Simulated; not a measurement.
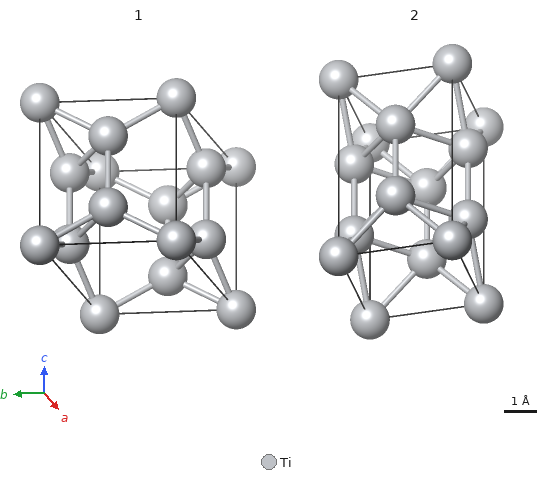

Two geometries of crystalline Ti (built on the K_65 type) (coarse preliminary run), drawn at one scale. One is the start of a relaxation, the other its converged end. Style: ball-and-stick. Shown: the cell of the calculation, from a free direction.

These are results of DFT PBE, scalar-relativistic, plane waves, PAW, not measurements. Set-up: plane-wave cutoff 420 eV; k-point mesh 4 × 4 × 4; occupations gaussian; smearing width 0.1 eV; no spin polarisation; cell and atoms relaxed; force threshold 0.04 eV/Å; at most 70 steps.

Question: Which geometry has the lower energy?

Answer: Structure 2 is the relaxed one. Case: K type (Cmmm, No. 65). The energy falls by 398 meV per atom in 10 accepted moves (13 points after the start). Largest force component: 0.48 eV/Å at the start, 0.013 eV/Å at the end. The pressure goes from 6.02 to −0.10 GPa. The line search rejected the trial step at point 8 of the run, counted from 0. The SCF was repeated twice at an unchanged geometry on a basis and grid sized afresh for the cell, which shifted the energy by 17.6 meV per atom at most. The largest moves relative to the cell, 0.33 Å, are those of Ti atoms. The volume changes by −1.7 %, with a = b 4.396 → 3.765 Å (−14.4 %), c 5.532 → 6.858 Å (+24.0 %), γ 112.4° → 91.6°. Near-neighbour distances that change, for instance: Ti–Ti 2.766 → 4.098 Å, Ti–Ti 3.652 → 2.698 Å, Ti–Ti 2.597 → 2.782 Å, Ti–Ti 2.447 → 2.626 Å. New near contacts form: Ti–Ti (3.65 → 2.70 Å). Among the angles between lasting bonds that change: Ti–Ti–Ti 115.6° → 85.2°, Ti–Ti–Ti 122.2° → 137.4°. The space group stays Cmmm (No. 65).

Cost: the PBE cell relaxation behind this (5 atoms in its input) took 75 s on one thread (processor not recorded). The program was a development build.
